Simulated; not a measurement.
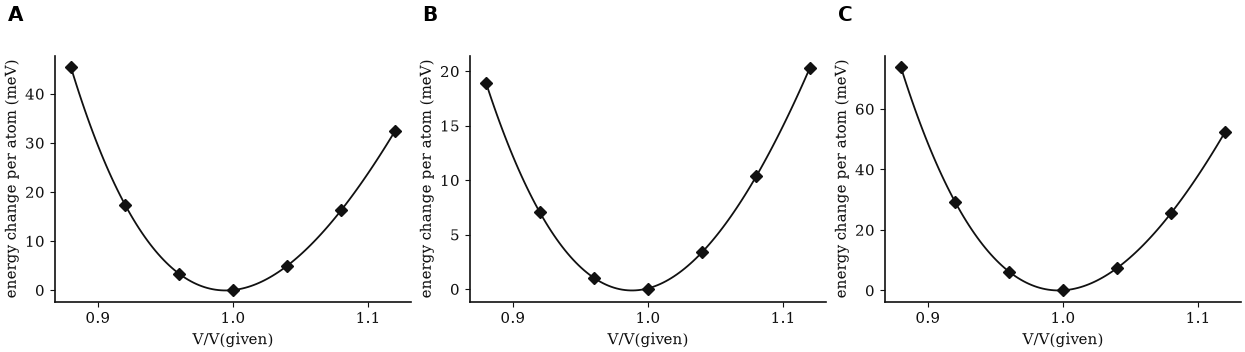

Each panel shows the energy change per atom against V/V(given) for one of these solids: In, Im-3m (No. 229), 29.2 Å³/atom; Se, P6_3/mmc (No. 194), 23.1 Å³/atom; Yb, Pm-3m (No. 221), 43.5 Å³/atom.

Calculation: plane-wave DFT, scalar-relativistic PAW made under PBE with cores redone for the functional, no dispersion; the given relaxed cell is scaled uniformly, energy at zero smearing counts from the unscaled cell, pressure at the given Fermi-Dirac smearing is positive in compression. Level: RPBE, no spin polarisation.

Question: Match the panels to the solids.

Answer: A is In (energy change per atom from 0.00 meV to 45.41 meV, V0 29.03 Å³/atom, B0 29.1 GPa); B is Yb (energy change per atom from 0.00 meV to 20.32 meV, V0 43.01 Å³/atom, B0 10.2 GPa); C is Se (energy change per atom from 0.00 meV to 73.76 meV, V0 23.01 Å³/atom, B0 59.4 GPa).

Run times: 21 timed runs behind this (RPBE equation of state) took 0.74 to 2.2 s of wall time each (median 1.1 s), on 2 threads (processor not recorded). The program was a development build.
